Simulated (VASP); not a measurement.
## MgO: dielectric calculation (part 1 of 2)

- system: MgO (P6₃/mmc, 4 atoms in the cell)
- method: Kohn-Sham DFT of a periodic cell, PBE, VASP PAW PBE potentials, recommended, no spin polarisation (VASP 6.6.1)

The structure was built on a prototype by a generator; it need not be a known phase.

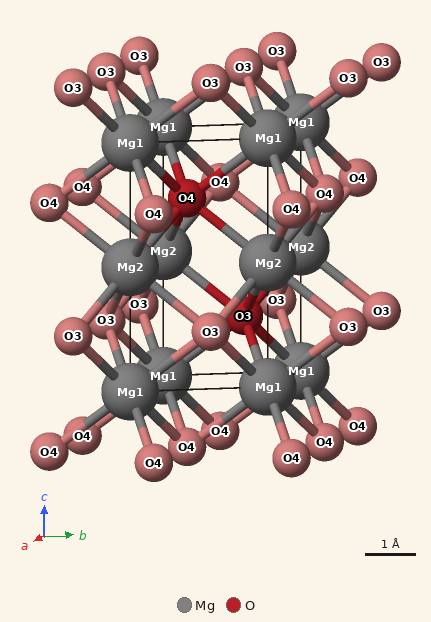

Fig. 1: The structure as given in the input (ball-and-stick view of the cell of the calculation, seen slightly off an axis; neighbours outside the cell are drawn fainter; atoms are numbered from 1 in the order of the input). An atom can appear more than once, as a periodic image. Near neighbours in the periodic cell (some may lie outside the picture): Mg has 6 O at 2.11 Å; O has 6 Mg at 2.11 Å.

Key numbers

```json
{"quantity": "outcome", "value": "converged"}
{"quantity": "space group (tolerance 0.01 Å)", "value": "P6₃/mmc (194)"}
{"quantity": "electrons treated", "value": "16"}
{"quantity": "gap on the k-point mesh", "value": "4.45 eV"}
{"quantity": "ε∞ (xx, yy, zz)", "value": "3.11, 3.11, 3.19"}
{"quantity": "hardware", "value": "1 thread of Intel Xeon (Sapphire Rapids), 288 GiB of memory available, shared host"}
{"quantity": "wall time", "value": "1.8 min"}
{"quantity": "peak memory", "value": "0.24 GiB"}
```

INCAR
```
ALGO = Normal
EDIFF = 1E-8
ENCUT = 520
GGA = PE
ISIF = 2
ISMEAR = 0
LASPH = True
LCHARG = False
LEPSILON = True
LREAL = False
LWAVE = False
NELM = 100
PREC = Accurate
SIGMA = 0.01
```

KPOINTS
```
k-points
0
Gamma
  9 9 4
```

POSCAR
```
MgO
1.0
    2.9230552965      0.0000000000      0.0000000000
   -1.4615276483      2.5314401435      0.0000000000
    0.0000000000      0.0000000000      5.0921016501
Mg O
2 2
Direct
    0.0000000000      0.0000000000      0.0000000000
    0.0000000000      0.0000000000      0.5000000000
    0.3333333333      0.6666666667      0.2500000000
    0.6666666667      0.3333333333      0.7500000000
```

Run as:
```bash
cat potpaw_PBE.64/Mg/POTCAR potpaw_PBE.64/O/POTCAR > POTCAR
mpirun -np 1 vasp_std > vasp.out
```

OSZICAR
```
N       E                     dE             d eps       ncg     rms          rms(c)
DAV:   1     0.658211086473E+02    0.65821E+02   -0.83570E+03   896   0.120E+03
DAV:   2    -0.226032778432E+02   -0.88424E+02   -0.81378E+02  1192   0.240E+02
DAV:   3    -0.263029644846E+02   -0.36997E+01   -0.36820E+01  1084   0.517E+01
DAV:   4    -0.263229825110E+02   -0.20018E-01   -0.20013E-01   952   0.427E+00
DAV:   5    -0.263230991901E+02   -0.11668E-03   -0.11667E-03  1048   0.317E-01    0.102E+01
DAV:   6    -0.232194563035E+02    0.31036E+01   -0.11870E+01  1024   0.299E+01    0.315E+00
DAV:   7    -0.232163049667E+02    0.31513E-02   -0.32804E-01   920   0.437E+00    0.199E+00
DAV:   8    -0.232085721549E+02    0.77328E-02   -0.86749E-02   896   0.394E+00    0.506E-01
DAV:   9    -0.232038288391E+02    0.47433E-02   -0.20925E-02  1072   0.132E+00    0.884E-02
DAV:  10    -0.232041109104E+02   -0.28207E-03   -0.60593E-04   884   0.239E-01    0.434E-02
[... 72 further cycles ...]
RMM:  10    -0.241630171752E+00    0.16754E-06    0.26793E-10  1596   0.392E-05    0.480E-06
 Linear response to external field, progress :
  Direction:   3
       N       E                     dE             d eps       ncg     rms          rms(c)
RMM:   1    -0.237350203629E+00   -0.23735E+00   -0.71343E-01  1596   0.267E+00
RMM:   2    -0.236501553476E+00    0.84865E-03   -0.37360E-03  1423   0.387E-01    0.766E-01
RMM:   3    -0.233677215683E+00    0.28243E-02   -0.33652E-03  1335   0.510E-01    0.465E-01
RMM:   4    -0.249981958235E+00   -0.16305E-01   -0.65680E-03  1381   0.730E-01    0.514E-02
RMM:   5    -0.251740746473E+00   -0.17588E-02   -0.12780E-04  1497   0.106E-01    0.866E-03
RMM:   6    -0.251989287163E+00   -0.24854E-03   -0.16475E-06  1551   0.124E-02    0.345E-03
RMM:   7    -0.252100372836E+00   -0.11109E-03   -0.39203E-07  1546   0.601E-03    0.230E-04
RMM:   8    -0.252101324522E+00   -0.95169E-06   -0.36498E-09  1566   0.516E-04    0.120E-04
RMM:   9    -0.252103245100E+00   -0.19206E-05   -0.88876E-10  1327   0.284E-04    0.889E-06
```

Parts of OUTCAR
```
EDIFF = 1E-8
   ENCUT = 520
   GGA = PE
   ISIF = 2
   ISMEAR = 0
   LASPH = True
   LEPSILON = True
   LREAL = False
   NELM = 100
   PREC = Accurate

 ion  position               nearest neighbor table
   1  0.000  0.000  0.000-   3 2.11   4 2.11   4 2.11   3 2.11   4 2.11   3 2.11   2 2.55   2 2.55

   2  0.000  0.000  0.500-   3 2.11   4 2.11   4 2.11   3 2.11   4 2.11   3 2.11   1 2.55   1 2.55

   3  0.333  0.667  0.250-   1 2.11   2 2.11   1 2.11   2 2.11   1 2.11   2 2.11
   4  0.667  0.333  0.750-   1 2.11   2 2.11   1 2.11   2 2.11   1 2.11   2 2.11

  LATTYP: Found a hexagonal cell.
 ALAT       =     2.9230552965
 C/A-ratio  =     1.7420476637

  Lattice vectors:

 A1 = (   2.9230552965,   0.0000000000,   0.0000000000)
 A2 = (  -1.4615276483,   2.5314401435,   0.0000000000)
 A3 = (   0.0000000000,   0.0000000000,   5.0921016501)

Analysis of symmetry for initial positions (statically):
=====================================================================
 Subroutine PRICEL returns:
 Original cell was already a primitive cell.

 Routine SETGRP: Setting up the symmetry group for a
 hexagonal supercell.

 Subroutine GETGRP returns: Found 24 space group operations
 (whereof 12 operations were pure point group operations)
 out of a pool of 24 trial point group operations.

The static configuration has the point symmetry D_3d.
 The point group associated with its full space group is D_6h.

Analysis of symmetry for dynamics (positions and initial velocities):
=====================================================================
 Subroutine PRICEL returns:
 Original cell was already a primitive cell.

 Routine SETGRP: Setting up the symmetry group for a
 hexagonal supercell.

 Subroutine GETGRP returns: Found 24 space group operations
 (whereof 12 operations were pure point group operations)
 out of a pool of 24 trial point group operations.

The dynamic configuration has the point symmetry D_3d.
 The point group associated with its full space group is D_6h.

 Subroutine INISYM returns: Found 24 space group operations
 (whereof 12 operations are pure point group operations),
 and found     1 'primitive' translations

----------------------------------------------------------------------------------------

                                     Primitive cell

  volume of cell :      37.6792

  direct lattice vectors                    reciprocal lattice vectors
     2.923055296  0.000000000  0.000000000     0.342107794  0.197516027  0.000000000
    -1.461527648  2.531440143  0.000000000     0.000000000  0.395032054  0.000000000
     0.000000000  0.000000000  5.092101650     0.000000000  0.000000000  0.196382568

  length of vectors
     2.923055296  2.923055297  5.092101650     0.395032054  0.395032054  0.196382568

  position of ions in fractional coordinates (direct lattice)
     0.000000000  0.000000000  0.000000000
     0.000000000  0.000000000  0.500000000
     0.333333333  0.666666667  0.250000000
     0.666666667  0.333333333  0.750000000

  ion indices of the primitive-cell ions
   primitive index   ion index
                 1           1
                 2           2
                 3           3
                 4           4

----------------------------------------------------------------------------------------

 KPOINTS: k-points

Automatic generation of k-mesh.
 Grid dimensions read from file:
 generate k-points for:    9    9    4

 Generating k-lattice:

  Cartesian coordinates                     Fractional coordinates (reciprocal lattice)
     0.038011977  0.021946225  0.000000000     0.111111111  0.000000000  0.000000000
     0.000000000  0.043892450  0.000000000     0.000000000  0.111111111  0.000000000
     0.000000000  0.000000000  0.049095642     0.000000000  0.000000000  0.250000000

  Length of vectors
     0.043892450  0.043892450  0.049095642

  Shift w.r.t. Gamma in fractional coordinates (k-lattice)
     0.000000000  0.000000000  0.000000000

 Subroutine IBZKPT returns following result:
 ===========================================

 Found     36 irreducible k-points:

 Following reciprocal coordinates:
            Coordinates               Weight
  0.000000  0.000000  0.000000      1.000000
  0.111111 -0.000000  0.000000      6.000000
  0.222222  0.000000  0.000000      6.000000
  0.333333 -0.000000  0.000000      6.000000
  0.444444  0.000000  0.000000      6.000000
  0.111111  0.111111  0.000000      6.000000
  0.222222  0.111111  0.000000     12.000000
  0.333333  0.111111  0.000000     12.000000
  0.444444  0.111111  0.000000      6.000000
  0.222222  0.222222  0.000000      6.000000
  0.333333  0.222222  0.000000     12.000000
  0.333333  0.333333  0.000000      2.000000
  0.000000  0.000000  0.250000      2.000000
  0.111111 -0.000000  0.250000     12.000000
  0.222222  0.000000  0.250000     12.000000
  0.333333 -0.000000  0.250000     12.000000
  0.444444  0.000000  0.250000     12.000000
  0.111111  0.111111  0.250000     12.000000
  0.222222  0.111111  0.250000     24.000000
  0.333333  0.111111  0.250000     24.000000
  0.444444  0.111111  0.250000     12.000000
  0.222222  0.222222  0.250000     12.000000
  0.333333  0.222222  0.250000     24.000000
  0.333333  0.333333  0.250000      4.000000
 [... further k-points ...]
   k-points           NKPTS =     36   k-points in BZ     NKDIM =     36   number of bands    NBANDS=     12
   number of dos      NEDOS =    301   number of ions     NIONS =      4
   total plane-waves  NPLWV =  23040
   dimension x,y,z NGX =    24 NGY =   24 NGZ =   40
   dimension x,y,z NGXF=    48 NGYF=   48 NGZF=   80
   ions per type =               2   2
   NGX,Y,Z   is equivalent  to a cutoff of  13.65, 13.65, 13.06 a.u.
   NGXF,Y,Z  is equivalent  to a cutoff of  27.30, 27.30, 26.12 a.u.
 SYSTEM =  unknown system
   PREC   = accura    normal or accurate (medium, high low for compatibility)
   ISTART =      0    job   : 0-new  1-cont  2-samecut
   ICHARG =      2    charge: 1-file 2-atom 10-const
   ISPIN  =      1    spin polarized calculation?
   LNONCOLLINEAR =      F non collinear calculations
   LSORBIT =      F    spin-orbit coupling
   LASPH  =      T    aspherical Exc in radial PAW
   ENCUT  =  520.0 eV  38.22 Ry    6.18 a.u.   5.43  5.43  9.47*2*pi/ulx,y,z
   NELM   =    100;   NELMIN=  2; NELMDL= -5     # of ELM steps
   EDIFF  = 0.1E-07   stopping-criterion for ELM
   LREAL  =      F    real-space projection
   EDIFFG = 0.1E-06   stopping-criterion for IOM
   NSW    =      0    number of steps for IOM
   IBRION =     -1    ionic relax: 0-MD 1-quasi-New 2-CG
   NFREE  =      0    steps in history (QN), initial steepest desc. (CG)
   ISIF   =      2    stress and relaxation
   ISYM   =      2    0-nonsym 1-usesym 2-fastsym
   POTIM  = 0.5000    time-step for ionic-motion
   TEBEG  =    0.0;   TEEND  =   0.0 temperature during run
   PSTRESS=    0.0 pullay stress
   NELECT =      16.0000    total number of electrons
   NUPDOWN=      -1.0000    fix difference up-down
   EMIN   =  10.00;   EMAX   =-10.00  energy-range for DOS
   EFERMI =   0.00;   METHOD = LEGACY
   ISMEAR =     0;   SIGMA  =   0.01  broadening in eV -4-tet -1-fermi 0-gaus
   EFERMI_NEDOS =   21; number of points for ismear=-14 and -15
   IALGO  =     38    algorithm
   IMIX   =      4    mixing-type and parameters
     AMIX     =   0.40;   BMIX     =  1.00
     AMIX_MAG =   1.60;   BMIX_MAG =  1.00
  volume/ion in A,a.u.               =       9.42        63.57
  Fermi-wavevector in a.u.,A,eV,Ry     =   1.230498  2.325304 20.600925  1.514125
  Thomas-Fermi vector in A             =   2.365344
   LORBIT       =      0    0 simple, 1 ext, 2 COOP (PROOUT), +10 PAW based schemes
   GGA     = PE    functional components
   LHFCALC =     F    Hartree Fock is set to
   AEXX    =    0.0000 exact exchange contribution
   IVDW    =     0    specifies the selected vdW correction
   LEPSILON=     T    determine dielectric tensor
   LRPA    =     F    only Hartree local field effects (RPA)
 non-spin polarized calculation
 Gauss-broadening in eV      SIGMA  =   0.01
```
